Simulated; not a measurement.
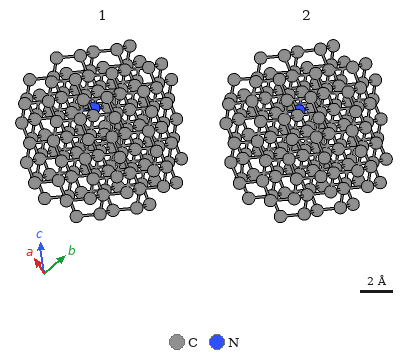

Two geometries of a defect cell of composition C$_{127}$N, drawn at one scale. One is the start of a relaxation, the other its converged end. A ball-and-stick model of the atoms within 5.8 Å of the atom that moves most (axes of the cell of the calculation (origin shifted)), seen from a free direction.

These are results of DFT, PBEsol, PAW, plane waves, not measurements. (plane-wave cutoff 420 eV; k-point mesh 1 × 1 × 1; mesh shifted by (0.25, 0.25, 0.25); collinear spin; atoms relaxed in a fixed cell; force threshold 0.03 eV/Å; at most 80 steps)

Which geometry has the lower energy?

Answer. Structure 1 is the relaxed one. A C atom moves most: 0.25 Å along [1 1 −3]. Largest moves by element: C 0.25 Å, N 0.19 Å. The cell doesn't change. Near-neighbour distances that change, for instance: C–N 1.553 → 1.992 Å, C–C 1.630 → 1.539 Å, C–C 1.457 → 1.539 Å, C–C 1.557 → 1.476 Å. Bond angles that change, for instance: C–C–C 111.1° → 102.6°, C–C–C 107.6° → 115.7°, C–C–C 108.8° → 102.8°. After 8 geometry steps the energy has fallen by 4.444 eV per cell of the calculation. Largest force component: 3.2 eV/Å at the start, 0.0076 eV/Å at the end. Cost: 22 s on 1 × NVIDIA GB300 Max-Q with 8 threads of Arm Neoverse-V2, peak memory 2 GiB.
